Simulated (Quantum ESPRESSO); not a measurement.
**Workfunction calculation of Sb (part 2 of 2)**

Continued. System: Sb (2 atoms in the cell). Method: Kohn-Sham DFT of a periodic cell, PBE, PseudoDojo 0.4.1 SR PBE standard, no spin polarisation (Quantum ESPRESSO 7.5); cutoff 1088.45 eV, 8×9×1 k-mesh, fermi-dirac of 0.05 eV. 

What the program printed, continued:
```
     negative rho (up, down):  9.267E-05 0.000E+00

     total energy              =    -363.78087825 Ry
     estimated scf accuracy    <       0.00000050 Ry

     iteration # 14     ecut=    80.00 Ry     beta= 0.30
     Davidson diagonalization with overlap
     c_bands:  2 eigenvalues not converged
     ethr =  1.67E-09,  avg # of iterations =  7.9

     negative rho (up, down):  7.518E-05 0.000E+00

     total energy              =    -363.78087892 Ry
     estimated scf accuracy    <       0.00000017 Ry

     iteration # 15     ecut=    80.00 Ry     beta= 0.30
     Davidson diagonalization with overlap
     ethr =  5.79E-10,  avg # of iterations =  5.9

     negative rho (up, down):  1.401E-04 0.000E+00

     total energy              =    -363.78088173 Ry
     estimated scf accuracy    <       0.00000019 Ry

     iteration # 16     ecut=    80.00 Ry     beta= 0.30
     Davidson diagonalization with overlap
     c_bands:  1 eigenvalues not converged
     ethr =  5.79E-10,  avg # of iterations =  1.8

     negative rho (up, down):  1.436E-05 0.000E+00

     total energy              =    -363.78086912 Ry
     estimated scf accuracy    <       0.00000024 Ry

     iteration # 17     ecut=    80.00 Ry     beta= 0.30
     Davidson diagonalization with overlap
     c_bands:  1 eigenvalues not converged
     ethr =  5.79E-10,  avg # of iterations =  4.3

     negative rho (up, down):  1.014E-05 0.000E+00

     total energy              =    -363.78086943 Ry
     estimated scf accuracy    <       0.00000002 Ry

     iteration # 18     ecut=    80.00 Ry     beta= 0.30
     Davidson diagonalization with overlap
     ethr =  7.58E-11,  avg # of iterations =  8.2

     negative rho (up, down):  7.441E-06 0.000E+00

     total energy              =    -363.78087005 Ry
     estimated scf accuracy    <       0.00000003 Ry

     iteration # 19     ecut=    80.00 Ry     beta= 0.30
     Davidson diagonalization with overlap
     c_bands:  1 eigenvalues not converged
     ethr =  7.58E-11,  avg # of iterations =  3.5

     negative rho (up, down):  6.455E-06 0.000E+00

     total energy              =    -363.78086966 Ry
     estimated scf accuracy    <          6.9E-09 Ry

     iteration # 20     ecut=    80.00 Ry     beta= 0.30
     Davidson diagonalization with overlap
     c_bands:  1 eigenvalues not converged
     c_bands:  1 eigenvalues not converged
     c_bands:  1 eigenvalues not converged
     ethr =  2.31E-11,  avg # of iterations =  9.0

     negative rho (up, down):  4.484E-06 0.000E+00

     total energy              =    -363.78087000 Ry
     estimated scf accuracy    <          5.0E-09 Ry

     iteration # 21     ecut=    80.00 Ry     beta= 0.30
     Davidson diagonalization with overlap
     c_bands:  1 eigenvalues not converged
     ethr =  1.67E-11,  avg # of iterations =  3.2

     End of self-consistent calculation

          k = 0.0000 0.0000 0.0000 ( 25729 PWs)   bands (ev):

   -33.2011 -33.1960 -33.1495 -33.1325 -33.1078 -33.0751 -33.0516 -33.0383
   -33.0328 -33.0276 -16.4070 -13.8513  -7.8616  -3.3465  -1.9726  -0.7136
    -0.5244  -0.0696   0.0249   0.3897   0.4991   0.7143

          k = 0.0000 0.1513 0.0000 ( 25693 PWs)   bands (ev):

   -33.1896 -33.1837 -33.1490 -33.1318 -33.0952 -33.0813 -33.0569 -33.0433
   -33.0379 -33.0272 -16.2320 -13.6721  -7.6938  -3.1660  -2.5659  -1.8059
    -0.4142  -0.3327   0.1408   0.2180   0.5645   0.7033

          k = 0.0000 0.3025 0.0000 ( 25739 PWs)   bands (ev):

   -33.1788 -33.1475 -33.1415 -33.1278 -33.0968 -33.0703 -33.0578 -33.0560
   -33.0509 -33.0262 -15.7217 -13.1442  -7.2283  -5.2407  -3.1447  -2.5679
    -1.3392   0.2123   0.6982   0.7905   1.0545   1.2823

          k = 0.0000 0.4538 0.0000 ( 25731 PWs)   bands (ev):

   -33.1714 -33.1459 -33.1301 -33.1145 -33.0865 -33.0855 -33.0704 -33.0658
   -33.0251 -33.0100 -14.9503 -12.3234  -7.6839  -6.4344  -5.5106  -1.7701
    -0.6971   0.7961   1.6164   1.6189   1.7318   1.8283

          k = 0.0000 0.6050 0.0000 ( 25684 PWs)   bands (ev):

   -33.1680 -33.1449 -33.1287 -33.1260 -33.0953 -33.0798 -33.0754 -33.0535
   -33.0244 -32.9773 -14.2071 -11.4790  -9.2004  -7.1743  -5.8575  -0.8811
    -0.1718  -0.1304   2.2440   2.2917   2.6176   3.1274

          k = 0.1638 0.0000 0.0000 ( 25703 PWs)   bands (ev):

   -33.1959 -33.1804 -33.1595 -33.1252 -33.0987 -33.0743 -33.0567 -33.0418
   -33.0326 -33.0326 -16.1851 -13.6712  -7.6539  -4.2274  -2.8496  -1.4787
    -0.4995  -0.2718   0.1531   0.2516   0.7224   0.9459

          k = 0.1638 0.1513 0.0000 ( 25701 PWs)   bands (ev):

   -33.1785 -33.1749 -33.1555 -33.1246 -33.0888 -33.0804 -33.0621 -33.0469
   -33.0377 -33.0319 -16.0101 -13.4919  -7.4861  -4.0589  -2.6717  -2.3745
    -1.2661  -0.2170  -0.0851   0.3521   0.4431   0.9439

          k = 0.1638 0.3025 0.0000 ( 25717 PWs)   bands (ev):

   -33.1685 -33.1457 -33.1350 -33.1227 -33.0959 -33.0760 -33.0599 -33.0552
   -33.0506 -33.0300 -15.4996 -12.9633  -7.0211  -5.0328  -3.6269  -2.8418
    -2.1515  -0.7745   0.4605   0.9164   1.0181   1.4958

          k = 0.1638 0.4538 0.0000 ( 25726 PWs)   bands (ev):

   -33.1652 -33.1388 -33.1219 -33.1135 -33.0916 -33.0854 -33.0746 -33.0653
   -33.0261 -33.0087 -14.7276 -12.1405  -7.4767  -6.2244  -5.3514  -2.8136
    -1.3626  -0.0436   1.0251   1.8304   1.8348   2.0441

          k = 0.1638 0.6050 0.0000 ( 25708 PWs)   bands (ev):

   -33.1635 -33.1357 -33.1249 -33.1208 -33.1018 -33.0843 -33.0749 -33.0577
   -33.0197 -32.9762 -13.9828 -11.2919  -8.9934  -7.0137  -5.6475  -2.1852
    -0.5459   0.0644   0.6240   2.3189   2.8364   3.3259

          k = 0.3276 0.0000 0.0000 ( 25721 PWs)   bands (ev):

   -33.1886 -33.1766 -33.1439 -33.1074 -33.0811 -33.0738 -33.0675 -33.0482
   -33.0407 -33.0339 -15.5287 -13.1875  -7.1210  -6.7580  -4.0624  -2.6218
     0.1111   0.3890   0.5951   0.9263   1.2191   1.6243

          k = 0.3276 0.1513 0.0000 ( 25720 PWs)   bands (ev):

   -33.1738 -33.1734 -33.1327 -33.1047 -33.0799 -33.0757 -33.0733 -33.0536
   -33.0397 -33.0390 -15.3535 -13.0076  -6.9540  -6.5911  -3.8988  -2.4435
    -1.7079   0.2229   0.5773   0.7840   1.1193   1.4103

          k = 0.3276 0.3025 0.0000 ( 25685 PWs)   bands (ev):

   -33.1700 -33.1417 -33.1119 -33.0957 -33.0915 -33.0880 -33.0671 -33.0521
   -33.0504 -33.0363 -14.8421 -12.4763  -6.4932  -6.1179  -4.4528  -3.3145
    -2.4669  -1.9125   1.1202   1.3220   1.6950   1.9685

          k = 0.3276 0.4538 0.0000 ( 25642 PWs)   bands (ev):

   -33.1673 -33.1242 -33.1128 -33.1049 -33.1017 -33.0825 -33.0667 -33.0649
   -33.0259 -33.0064 -14.0667 -11.6454  -6.8896  -5.6706  -5.4870  -4.8307
    -2.6135  -1.1446   1.6443   2.0199   2.4307   2.5098

          k = 0.3276 0.6050 0.0000 ( 25673 PWs)   bands (ev):

   -33.1657 -33.1241 -33.1193 -33.1155 -33.0985 -33.0926 -33.0763 -33.0521
   -33.0078 -32.9740 -13.3149 -10.7790  -8.3982  -6.6095  -5.1052  -4.8035
    -1.9369  -0.3903   0.6054   0.9962   2.9415   3.1203

          k = 0.4914 0.0000 0.0000 ( 25740 PWs)   bands (ev):

   -33.1878 -33.1877 -33.1144 -33.0980 -33.0778 -33.0773 -33.0575 -33.0486
   -33.0387 -33.0379 -14.4872 -12.7487  -8.6072  -7.3100  -5.1654  -2.8532
     0.4844   1.0007   1.4935   2.0530   2.1370   2.2118

          k = 0.4914 0.1513 0.0000 ( 25751 PWs)   bands (ev):

   -33.1826 -33.1767 -33.1012 -33.0906 -33.0838 -33.0834 -33.0563 -33.0540
   -33.0430 -33.0382 -14.3112 -12.5680  -8.4413  -7.1434  -4.9928  -2.6795
    -0.7893   0.5360   0.6993   1.6769   2.2451   2.3297

          k = 0.4914 0.3025 0.0000 ( 25688 PWs)   bands (ev):

   -33.1745 -33.1562 -33.0996 -33.0990 -33.0691 -33.0679 -33.0638 -33.0563
   -33.0468 -33.0364 -13.7964 -12.0328  -7.9715  -6.6780  -4.4998  -3.4469
    -2.2010  -2.0814   1.1792   2.2168   2.8162   2.9356

          k = 0.4914 0.4538 0.0000 ( 25633 PWs)   bands (ev):

   -33.1691 -33.1434 -33.1173 -33.1165 -33.0834 -33.0712 -33.0591 -33.0385
   -33.0190 -33.0055 -13.0104 -11.1890  -7.3069  -6.2812  -5.5105  -4.5435
    -3.7775  -1.4687   0.7403   1.8579   2.1645   2.8318

          k = 0.4914 0.6050 0.0000 ( 25630 PWs)   bands (ev):

   -33.1665 -33.1384 -33.1287 -33.1279 -33.0935 -33.0809 -33.0573 -33.0365
   -32.9896 -32.9727 -12.2368 -10.2916  -7.5185  -6.7373  -6.2746  -5.2427
    -3.1272  -0.8369  -0.5138   0.5081   2.0853   3.2916

          k =-0.6552 0.0000 0.0000 ( 25782 PWs)   bands (ev):

   -33.1902 -33.1902 -33.1016 -33.1016 -33.0810 -33.0810 -33.0435 -33.0435
   -33.0389 -33.0389 -13.2846 -13.2846  -8.6284  -8.6284  -4.0873  -4.0873
     1.4288   1.4288   1.8723   1.8723   3.0471   3.0474

          k =-0.6552 0.1513 0.0000 ( 25772 PWs)   bands (ev):

   -33.1826 -33.1826 -33.0905 -33.0905 -33.0870 -33.0870 -33.0489 -33.0489
   -33.0385 -33.0385 -13.1063 -13.1063  -8.4611  -8.4611  -3.9155  -3.9155
     0.1745   0.1745   1.6285   1.6289   3.2368   3.2370

          k =-0.6552 0.3025 0.0000 ( 25694 PWs)   bands (ev):

   -33.1696 -33.1696 -33.1031 -33.1031 -33.0624 -33.0624 -33.0550 -33.0550
   -33.0373 -33.0373 -12.5814 -12.5814  -7.9861  -7.9861  -3.4254  -3.4254
    -2.4835  -2.4835   2.1217   2.1217   2.8744   2.8748

          k =-0.6552 0.4538 0.0000 ( 25628 PWs)   bands (ev):

   -33.1611 -33.1611 -33.1209 -33.1209 -33.0776 -33.0776 -33.0364 -33.0364
   -33.0081 -33.0081 -11.7663 -11.7663  -7.3123  -7.3123  -4.8837  -4.8837
    -2.7180  -2.7180   0.6906   0.6906   3.0514   3.0518

          k =-0.6552 0.6050 0.0000 ( 25616 PWs)   bands (ev):

   -33.1573 -33.1573 -33.1326 -33.1326 -33.0876 -33.0876 -33.0356 -33.0356
   -32.9758 -32.9758 -10.9322 -10.9322  -6.7874  -6.7874  -6.4813  -6.4813
    -2.0890  -2.0890  -0.6155  -0.6155   3.3205   3.3206

     the Fermi energy is    -3.8869 ev

!    total energy              =    -363.78087038 Ry
     estimated scf accuracy    <          7.3E-10 Ry
     smearing contrib. (-TS)   =      -0.00079902 Ry
     internal energy E=F+TS    =    -363.78007135 Ry

     The total energy is F=E-TS. E is the sum of the following terms:
     one-electron contribution =     799.51835820 Ry
     hartree contribution      =    -399.69537443 Ry
     xc contribution           =     -90.93063251 Ry
     ewald contribution        =    -672.67242261 Ry

     convergence has been achieved in  21 iterations

     Forces acting on atoms (cartesian axes, Ry/au):

     atom    1 type  1   force =     0.00000000    0.00000000   -0.00307898
     atom    2 type  1   force =     0.00000000    0.00000000    0.00307898

     Total force =     0.004354     Total SCF correction =     0.000013

=------------------------------------------------------------------------------=
   JOB DONE.
=------------------------------------------------------------------------------=
```

File pp_density.out:
```
This program is part of the open-source Quantum ESPRESSO suite
     for quantum simulation of materials; please cite
         "P. Giannozzi et al., J. Phys.:Condens. Matter 21 395502 (2009);
         "P. Giannozzi et al., J. Phys.:Condens. Matter 29 465901 (2017);
         "P. Giannozzi et al., J. Chem. Phys. 152 154105 (2020);
          URL
     in publications or presentations arising from this work. More details at

     ./tmp/pwscf.save/

     IMPORTANT: XC functional enforced from input :
     Exchange-correlation= PBE
                           (   1   4   3   4   0   0   0)
     Any further DFT definition will be discarded
     Please, verify this is what you really want

     G-vector sticks info
     --------------------
     sticks:   dense  smooth     PW     G-vecs:    dense   smooth      PW
     Sum         915     915    261               205599   205599   32097

     Using Slab Decomposition

     Calling punch_plot, plot_num =   0
     Writing data to file  density.dat
     Reading data from file  density.dat

     Writing data to be plotted to file density.cube
     Plot Type: 3D                     Output format: Gaussian cube

=------------------------------------------------------------------------------=
   JOB DONE.
=------------------------------------------------------------------------------=
```

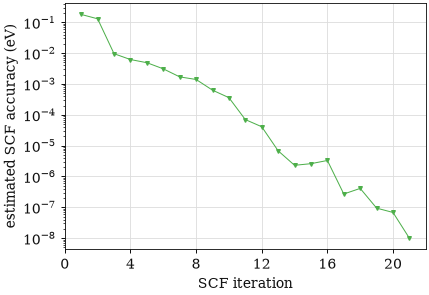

Figure 1. Convergence of the self-consistent field: estimated SCF accuracy against the iteration. The field takes 21 iterations in all.

This output came from the following input.

The input:
```
&CONTROL
  calculation = 'scf'
  prefix = 'pwscf'
  outdir = './tmp'
  pseudo_dir = './pseudo'
  tprnfor = .true.
  disk_io = 'low'
/
&SYSTEM
  ibrav = 0
  celldm(1) = 8
  nat = 2
  ntyp = 1
  ecutwfc = 80
  nbnd = 22
  occupations = 'smearing'
  smearing = 'fd'
  degauss = 0.00367493
  assume_isolated = 'esm'
  esm_bc = 'bc1'
/
&ELECTRONS
  conv_thr = 2d-09
  electron_maxstep = 150
  mixing_beta = 0.3
  mixing_mode = 'local-TF'
/
ATOMIC_SPECIES
Sb   121.7600 Sb.upf
CELL_PARAMETERS alat
  0.7631092036464  -0.0000000000000   0.0000000000000
 -0.0000000000000   0.7345837877952   0.0000000000000
  0.0000000000000   0.0000000000000   7.4077264085330
ATOMIC_POSITIONS crystal
Sb     0.0000000000    0.0000000000   -0.0406100000
Sb     0.5000000000    0.0000000000    0.0406100000
K_POINTS automatic
8 9 1 0 0 0
```

File pp_density.in:
```
&INPUTPP
  prefix = 'pwscf'
  outdir = './tmp'
  filplot = 'density.dat'
  plot_num = 0
/
&PLOT
  nfile = 1
  filepp(1) = 'density.dat'
  iflag = 3
  output_format = 6
  fileout = 'density.cube'
/
```

File pp_potential.in:
```
&INPUTPP
  prefix = 'pwscf'
  outdir = './tmp'
  filplot = 'potential.dat'
  plot_num = 11
/
&PLOT
  nfile = 1
  filepp(1) = 'potential.dat'
  iflag = 3
  output_format = 6
  fileout = 'potential.cube'
/
```

File pp_elf.in:
```
&INPUTPP
  prefix = 'pwscf'
  outdir = './tmp'
  filplot = 'elf.dat'
  plot_num = 8
/
&PLOT
  nfile = 1
  filepp(1) = 'elf.dat'
  iflag = 3
  output_format = 6
  fileout = 'elf.cube'
/
```

Command:
```bash
OMP_NUM_THREADS=1 mpirun -n 2 pw.x -nk 2 -in pw.in > pw.out
OMP_NUM_THREADS=1 mpirun -n 1 pp.x -in pp_density.in > pp_density.out
OMP_NUM_THREADS=1 mpirun -n 1 pp.x -in pp_potential.in > pp_potential.out
OMP_NUM_THREADS=1 mpirun -n 1 pp.x -in pp_elf.in > pp_elf.out
```

Results in brief:

| quantity | value |
| --- | --- |
| outcome | converged |
| electrons treated | 30 |
| free energy | −4949.4909 eV |
| work function, top face | 3.89 eV |
| work function, bottom face | 3.89 eV |
| Fermi energy of the self-consistent step | −3.887 eV |
| gap on the k-point mesh | none (metallic) |
| work function (upper face) | 3.89 eV |
| largest force (length of the vector) | 0.079 eV/Å |
| hardware | 2 threads of Arm Neoverse V1, 24 GiB of memory available, shared host |
| wall time | 7.5 min (CPU time 15 min) |
| peak memory | 0.86 GiB |

Remarks:

Notes on the run: eigenvalues not converged; negative rho.
